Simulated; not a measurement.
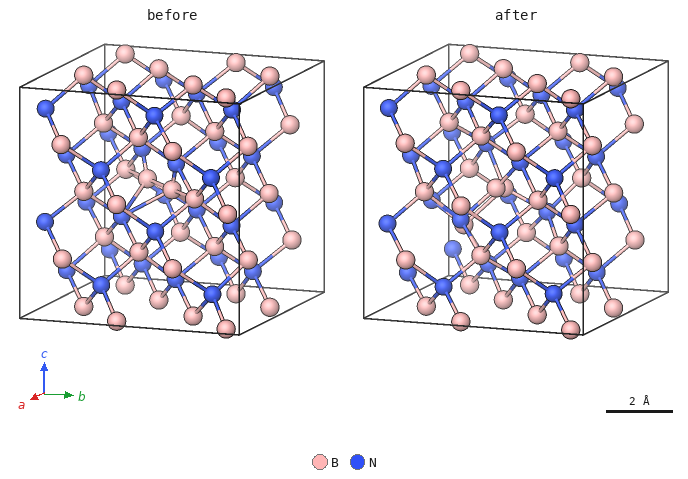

The structure of a defect cell of composition B$_{33}$N$_{32}$ (cell charge −1) before (left) and after (right) a relaxation, at one scale.

The picture is a ball-and-stick view of the cell of the calculation (origin shifted), seen from a free direction.

These are results of an electronic-structure code, DFT, PBEsol, PAW, plane waves, not measurements. (plane-wave cutoff 420 eV; k-point mesh 1 × 1 × 1; mesh shifted by (0.25, 0.25, 0.25); no spin polarisation; atoms relaxed in a fixed cell; force threshold 0.03 eV/Å; at most 80 steps)

**Summarise the run.**

After 22 geometry steps the energy has fallen by 26.852 eV per cell of the calculation. The largest force component goes from 69 to 0.024 eV/Å. The largest move is that of a B atom, 0.64 Å along −b. By element the largest moves are B 0.64 Å, N 0.33 Å. The cell doesn't change. Some distances before and after: B–B 3.085 → 2.222 Å, B–N 1.570 → 2.284 Å, B–N 0.957 → 1.507 Å, B–B 1.660 → 2.200 Å. New near contacts form, among them: B–B (2.22 → 1.69 Å). Near contacts open, among them: B–B (1.66 → 2.20 Å), B–N (1.57 → 2.28 Å). Among the angles between lasting bonds that change: B–B–N 58.0° → 100.5°, B–N–B 135.1° → 92.8°, B–B–N 59.3° → 96.0°.

Limits of the set-up: the periodic images lie only 7.2 Å apart, so the values are limited by the cell's size; the cell is charged, on a uniform background, and energies carry no finite-size correction.

Timing: the PBEsol relaxation behind this (65 atoms in its input) needed 61 s on 7 threads of Arm Neoverse V2. Launch command: `dft run in.yaml --threads 7 --pin off --max-ram 13300MiB --runs-dir r --events-out ev --progress --plain`. The host was shared, so the time is rough. The program was a development build.
